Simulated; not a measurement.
```
Zn O
1.0
     0.00000   -2.86264    0.00000
    -8.48432    0.00000   -5.30570
     1.55002    0.00000   -2.47864
Zn O
4 4
Direct
  0.00000 0.85900 0.25000
  0.50000 0.35900 0.25000
  0.50000 0.64100 0.75000
  0.00000 0.14100 0.75000
  0.00000 0.63924 0.25000
  0.50000 0.13924 0.25000
  0.50000 0.86076 0.75000
  0.00000 0.36076 0.75000
```

Space group Cmcm; a cell that goes back to a database of computed crystals (as listed there, or changed since), not necessarily the ambient phase; started from the InSe-12 prototype, which need not be the ambient phase.

Computed with DFT, r2SCAN+rVV10, plane waves, PAW.

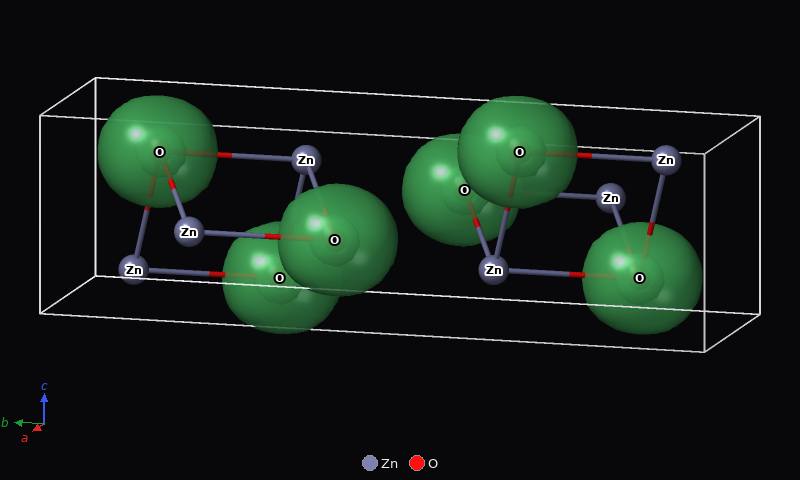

ZnO. Isosurface of the electron localisation function at 0.7 (green), seen at an oblique angle. Core shells and regions of very low density are left out. Sticks mark near contacts.

Core electrons are frozen (PAW), and the valence fields are smoothed inside the atomic spheres.

Identify the bonds, lone pairs and shells in this picture.

The ELF exceeds this value in four regions wrapped around O (the valence shell of each), counted in one cell of 8 atoms. Regions shared between cells count once. Along the contacts the grid gives the following. Zn–O (2.05 Å): the ELF peaks at about 0.80 in the valence shell of O, 0.6 Å from its nucleus, and is about 0.20 at the midpoint: no shared electron pair shows on this line. Zn–O (2.20 Å): the ELF peaks at about 0.85 in the valence shell of O, 0.6 Å from its nucleus, and drops to about 0.10 between the two atoms (no localised pair shows between them).

Does the calculation give a band gap?

It is gapped, with a Kohn–Sham gap of 0.60 eV on the k-point mesh, an upper bound to the gap of this method.

Run time: the r2SCAN+rVV10 single point behind this (4 atoms in its input) took 52 s on 2 threads of Arm Neoverse N1, with a peak memory of 0.68 GiB. Command: `dft run input.yaml --threads 2 --pin off --max-ram 2211MiB --backend cpu --events-out ev --progress --plain --runs-dir out`. The host was shared, and the program was a development build.
